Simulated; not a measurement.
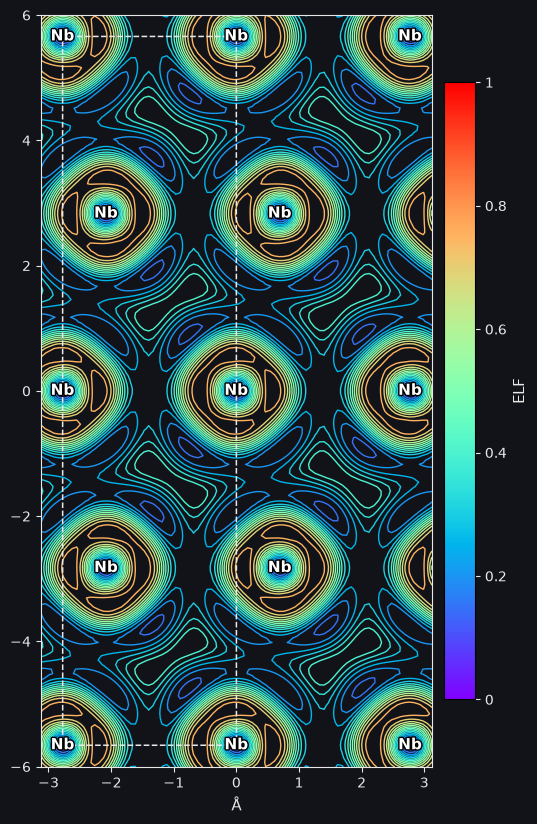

Nb. ELF on the (011) plane of the conventional cell.

Space group Fddd (the run itself found C2/c); set up as Nb, beta-Sn type; a generated structure, not necessarily the stable one; a base cell at its own volume.

These are results of DFT, revPBE, plane waves (420 eV) with PAW, scalar-relativistic, not measurements.

In a PAW calculation such maps are meaningful between the atoms, not at the nuclei.

```
Nb
1.0
    -0.00017   -0.00017   -2.77415
     3.84291   -3.84291    0.00000
    -7.02003   -7.02003   -0.00062
Nb
8
Direct
  0.75000 0.75000 0.75000
  0.25000 0.25000 0.75000
  0.75000 0.25000 0.25000
  0.25000 0.75000 0.25000
  0.50000 0.50038 0.50000
  0.00000 0.00038 0.50000
  0.50000 0.00038 0.00000
  0.00000 0.50038 0.00000
```

### Interpret the plot.

- Atoms in the plane: Nb.
- Nb–Nb (2.77 Å): the ELF is about 0.30 at the midpoint (no localised pair shows between them).
- Nb–Nb (2.91 Å): the ELF is about 0.25 at the midpoint (no shared electron pair shows on this line).
- The features right at Nb lie inside the PAW spheres, where the map follows smoothed inner orbitals and isn't to be read closely.

Timing: the revPBE equation of state behind this (2 atoms in its input) took 8.2 s of wall time on 2 threads (processor not recorded). The program was a development build.
